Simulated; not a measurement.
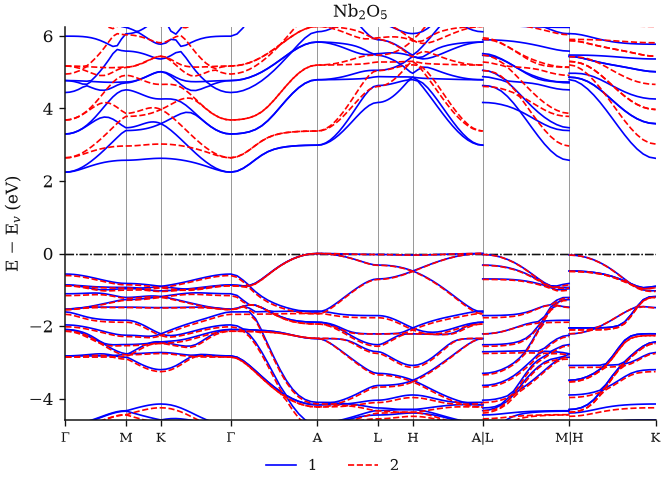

Band structures of Nb2O5, space group P-3m1 (No. 164), 7 atoms in the cell, by two methods on the same cell. Each is counted from its own valence-band top.

### Which curve is which? The methods: r2SCAN, PBE.

1 is PBE; 2 is r2SCAN. PBE gives a gap of 2.24 eV along the path and r2SCAN gives a gap of 2.64 eV along the path.

Settings. PBE: DFT PBE, scalar-relativistic, plane waves, PAW, no spin polarisation, 6×6×8 k mesh, 420 eV cutoff, Gaussian smearing of 0.02 eV. r2SCAN: DFT r2SCAN, scalar-relativistic, plane waves, PAW, no spin polarisation, 6×6×8 k mesh, 500 eV cutoff, Gaussian smearing of 0.02 eV.

The structure is an invented one, so it need not be a known or stable phase.

Timing: of two timed runs behind this (inputs of 7 atoms), the shorter took 33 s of wall time and the longer 46 s, on 4 threads of Arm Neoverse V1. The hosts were shared with other jobs. The program was a development build.
